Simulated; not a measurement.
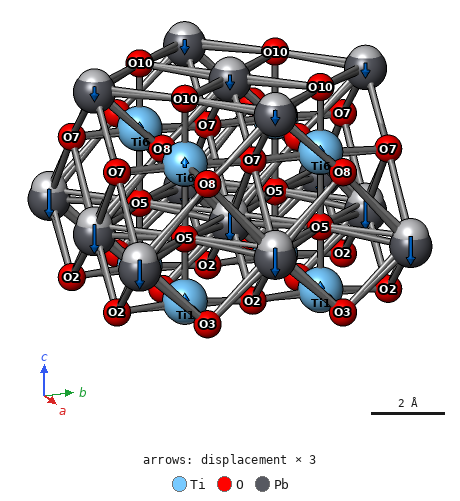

A relaxation of a slab of composition TiPbO$_{3}$ (cut from the Pm-3m phase). The starting structure is drawn faded, the final one solid; blue arrows show the displacements, magnified 3 times.

The picture is a ball-and-stick view of the atoms within 5.8 Å of the atom that moves most (axes of the 2 × 1 repeat of the cell, outlined in the plane, without the vacuum (origin shifted)), seen slightly off an axis.

The slab is the (1 0 0) face of TiPbO3.

Method: DFT PBE, scalar-relativistic, plane waves, PAW.

Input
```yaml
crystal:
  lattice:
    - [3.9664957941, 0.0, 0.0]
    - [0.0, 3.9664957941, 0.0]
    - [0.0, 0.0, 24.9162394853]
  atoms:
    - { symbol: Ti, position: [0.5, 0.5, 0.3010085051] }
    - { symbol: O, position: [0.5, 0.0, 0.3010085051] }
    - { symbol: O, position: [0.0, 0.5, 0.3010085051] }
    - { symbol: Pb, position: [0.0, 0.0, 0.3806051031] }
    - { symbol: O, position: [0.5, 0.5, 0.3806051031] }
    - { symbol: Ti, position: [0.5, 0.5, 0.460201701] }
    - { symbol: O, position: [0.5, 0.0, 0.460201701] }
    - { symbol: O, position: [0.0, 0.5, 0.460201701] }
    - { symbol: Pb, position: [0.0, 0.0, 0.539798299] }
    - { symbol: O, position: [0.5, 0.5, 0.539798299] }
    - { symbol: Ti, position: [0.5, 0.5, 0.6193948969] }
    - { symbol: O, position: [0.5, 0.0, 0.6193948969] }
    - { symbol: O, position: [0.0, 0.5, 0.6193948969] }
    - { symbol: Pb, position: [0.0, 0.0, 0.6989914949] }
    - { symbol: O, position: [0.5, 0.5, 0.6989914949] }
basis:
  ecutwfc: 420
kpoints:
  mp_grid: { grid: [7, 7, 1] }
hamiltonian:
  xc: pbe
scf:
  occupations: { method: gaussian, width: 0.05 }
output:
  forces: true
  eigenvalues: true
  write_density: true
  write_potential: true
  elf: true
  volumetric_format: npy
relax:
  adjacent_minimum: "off"
  f_tol: 0.02
  max_steps: 60
efield:
  axis: 3
  dipole_correction: true
  ramp_width: 0.04
```

Run as
```bash
dft run input.yaml --threads 4 --pin off --max-ram 9216MiB --backend cpu --events-out ev --progress --plain --runs-dir out
```

Q: Atoms of which element are displaced furthest, and by how much?

A: Lead: up to 0.29 Å, against 0.18 Å for titanium.

Q: What did the optimiser do to the structure, and how much energy did it gain?

A: Over 5 accepted moves (6 points after the start) the energy falls by 0.587 eV per cell of the calculation. Largest force component: 2.5 eV/Å at the start, 0.0033 eV/Å at the end. The line search rejected the trial step at point 2 of the run, counted from 0. Pb4 moves most relative to the structure's centre: 0.29 Å along the normal (−c). Largest moves by element: Pb 0.29 Å, Ti 0.18 Å, O 0.11 Å. The cell stays as it was. Near-neighbour distances that change, for instance: Pb4–O7 2.805 → 3.039 Å, Ti1–O5 1.983 → 1.802 Å, O2–Pb4 2.805 → 2.631 Å, O5–Ti6 1.983 → 2.145 Å. Among the angles between lasting bonds that change: O2–Ti1–O2 180.0° → 170.9°, Ti1–O2–Ti1 180.0° → 170.9°, O2–Ti1–O5 90.0° → 94.5°. The run took 2 min on 4 threads of Arm Neoverse V1 (shared host), peak memory 1.1 GiB.
